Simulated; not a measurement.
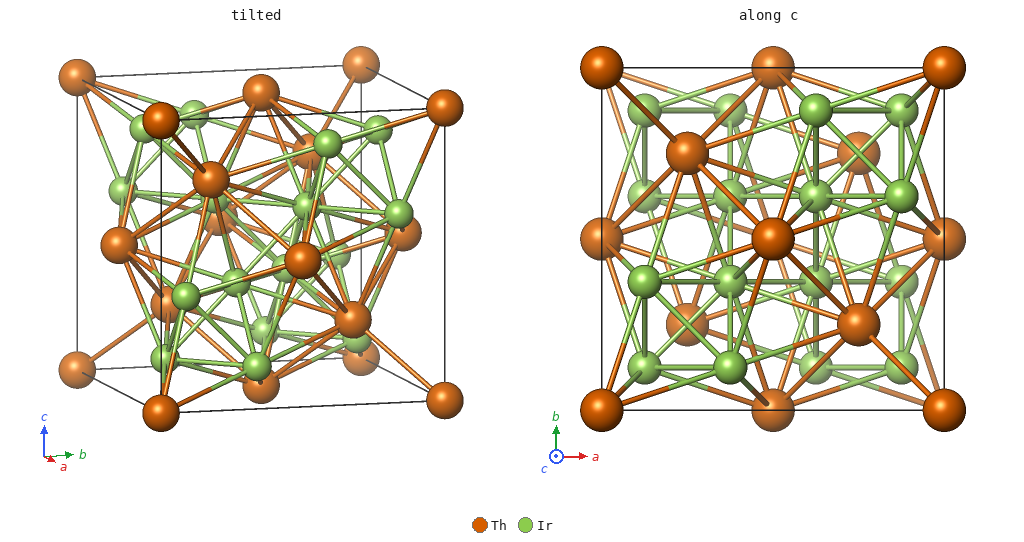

An orthographic ball-and-stick view of the structure, slightly off an axis and along the c axis. The frame is the conventional unit cell; atoms at its boundary are shown with their periodic copies.

Unit-cell dimensions: a = 7.725 Å, b = 7.725 Å, c = 7.725 Å, α = 90.00°, β = 90.00°, γ = 90.00°.

Bonds are drawn for Ir–Ir up to 3.06 Å, Ir–Th up to 3.59 Å, Th–Th up to 3.67 Å (cut-off distances).

Question: Find the formula by counting the atoms in the cell.

Answer: ThIr₂. The cell holds 8 Th, 16 Ir, counting shared atoms by their share.

Question: Lattice type?

Answer: Face-centred cubic.

Question: Which space group does it belong to?

Answer: Fd-3m (No. 227), with Th on 8a and Ir on 16d.

Question: Describe the coordination of Ir.

Answer: Six Th and six Ir (about 3.2 Å to Th, 2.7 Å to Ir).

Question: How far does the bonding extend?

Answer: The bonds build a three-dimensional framework.

Starting structure: a structure type known for this compound. The cell was then set to another volume. It was run through an electronic-structure code as a DFT input.

Run time: the PBE single point behind this (6 atoms in its input) took 0.87 s of wall time on 8 threads of AMD EPYC 7R43 (Zen 3), with a peak memory of 0.71 GiB. The host was shared with other jobs. The program was a development build.
